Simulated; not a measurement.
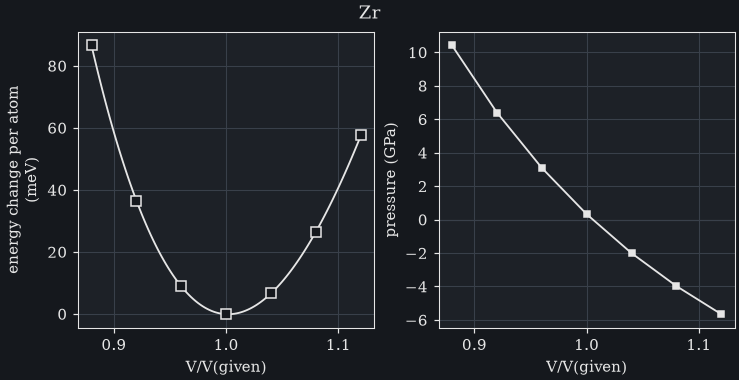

Method: plane-wave DFT, scalar-relativistic PAW made under PBE with cores redone for the functional, no dispersion; the given relaxed cell is scaled uniformly, energy at zero smearing counts from the unscaled cell, pressure at the given Fermi-Dirac smearing is positive in compression. Level: revPBE, no spin polarisation.

- wave cutoff: 420 eV
- smearing width: 0.1 eV
- k mesh: 12×12×12

Cell as given: a = 2.934 Å, b = 2.934 Å, c = 2.934 Å, α = 90.00°, β = 90.00°, γ = 90.00°; 1 atom.

Figure. Energy change per atom and pressure against V/V(given) for Zr, space group Pm-3m (No. 221).

V(given) is 25.25 Å³/atom.

A third-order Birch–Murnaghan fit gives V0 = 25.29 Å³/atom, B0 = 61.7 GPa and B′ = 3.4. The energy change per atom is 86.57 meV at V/V(given) 0.88 and 57.57 meV at 1.12; the lowest computed point is at V/V(given) 1.00 (0.00 meV), in a single well. The pressure falls from 10.41 GPa at V/V(given) 0.88 to −5.66 GPa at 1.12, and changes sign near 1.01.

Time and hardware: 7 timed runs behind this (revPBE equation of state) needed 0.54 to 0.89 s of wall time each (median 0.58 s), on 2 threads of Arm Neoverse V2. The hosts were shared, and the program was a development build.
